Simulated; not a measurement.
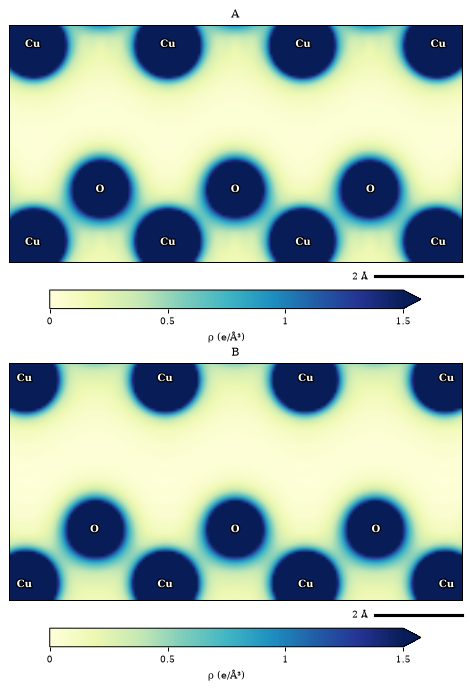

CuO. The valence electron density of two cells that differ in size, on the (010) plane of each (indices in the axes of the calculation cell), at one length scale and on one colour scale; one has 11.0 and the other 12.4 Å³ an atom.

Method: Kohn-Sham DFT of a periodic cell, PBE, built-in PAW.

In a PAW calculation such maps are meaningful between the atoms, not at the nuclei.

The larger cell:

```xyz
4
Lattice="3.2378 0.0000 0.0000 0.0000 3.2378 0.0000 0.0000 0.0000 4.7407" Properties=species:S:1:pos:R:3 pbc="T T T"
Cu    0.0000    0.0000    0.0000
Cu    1.6189    1.6189    0.0000
O     1.6189    0.0000    1.2658
O     0.0000    1.6189    3.4749
```

The smaller cell: a = 3.111 Å, b = 3.111 Å, c = 4.555 Å, α = 90.00°, β = 90.00°, γ = 90.00°.

> Which is the denser cell? Describe the effect of the change.

Panel A is the smaller cell, by 11 % in volume. From the larger cell to the smaller, the shortest Cu–O contact goes from 2.05 to 1.97 Å, and the density at its midpoint from 0.53 to 0.64 e/Å³; the pressure goes from 7 to 30 GPa.

Of two timed runs behind this (PBE single point; inputs of 4 atoms), the shorter needed 1.2 s of wall time and the longer 1.3 s, on 2 threads of AMD EPYC 9R45 (Zen 5). Launch command: `dft run input.yaml --threads 2 --pin off --max-ram 5120MiB --backend cpu --events-out ev --progress --plain --runs-dir out`. The hosts were shared, and the program was a development build.
